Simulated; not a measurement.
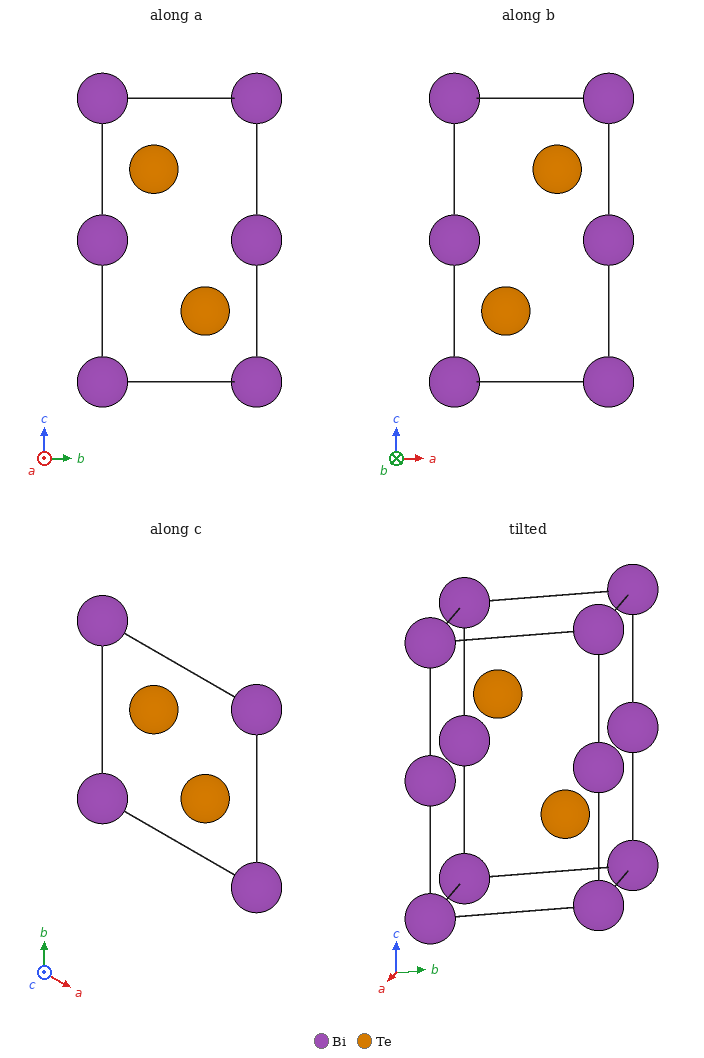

Crystal structure, spheres-only style, seen along the a axis, along the b axis, along the c axis and slightly off an axis. The parallelepiped is the conventional unit cell.

Lattice parameters: a = 4.6844 Å, b = 4.6844 Å, c = 7.4623 Å, α = 90.000°, β = 90.000°, γ = 120.000°.

> Set out the cell and atoms as a CIF in P1 with every atom of the cell.

```cif
data_structure
_symmetry_space_group_name_H-M 'P 1'
_symmetry_Int_Tables_number 1
_cell_length_a 4.6844
_cell_length_b 4.6844
_cell_length_c 7.4623
_cell_angle_alpha 90.000
_cell_angle_beta 90.000
_cell_angle_gamma 120.000
_cell_volume 141.81
loop_
_atom_site_label
_atom_site_type_symbol
_atom_site_fract_x
_atom_site_fract_y
_atom_site_fract_z
_atom_site_occupancy
Bi1 Bi 0.0000 0.0000 0.0000 1
Bi2 Bi 0.0000 0.0000 0.5000 1
Te1 Te 0.3333 0.6667 0.2500 1
Te2 Te 0.6667 0.3333 0.7500 1
```

The structure was taken from a structure type filled with these elements by a generator (whether the compound takes this form wasn't checked). This is the structure after a relaxation with DFT PBE, scalar-relativistic, plane waves, PAW.

Timing: the PBE cell relaxation behind this (4 atoms in its input) took 70 s of wall time on one thread of Intel Xeon 6975P-C (Granite Rapids), with a peak memory of 0.7 GiB. The host was shared, so the time is rough. The program was a development build.
